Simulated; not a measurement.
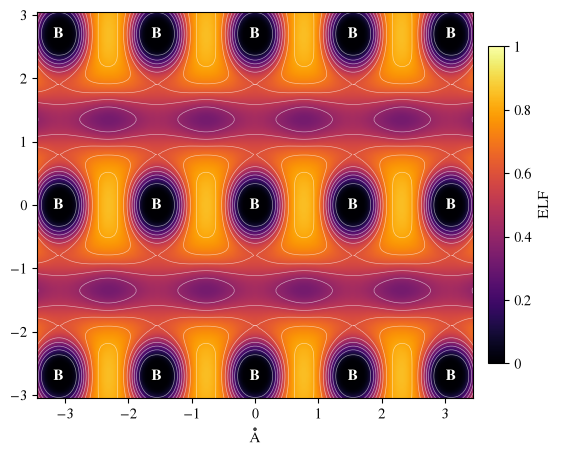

The picture shows: B. ELF on the (010) plane of the conventional cell.

Space group Cmcm; set up as B, beta-Sn type; a generated structure, not necessarily the stable one; changed on purpose from its base cell (volume × 0.88); computed pressure about 33 GPa in this cell.

Level of theory: DFT, LDA (PW92), plane waves (420 eV) with PAW, scalar-relativistic.

Interpret the plot.

Answer. The plane passes through B nuclei. Atoms just off the plane (B, 0.8 Å away) can leave unmarked features too. B–B (1.55 Å): the ELF peaks at about 0.85 between the atoms.

Does the calculation give a band gap?

Answer. It has no gap at the Fermi level at this level of theory.

Time and hardware: the run behind this (2 atoms in its input) took 6.2 s (wall time) on 2 threads of Arm Neoverse V1. The host was shared with other jobs. The program was a development build.
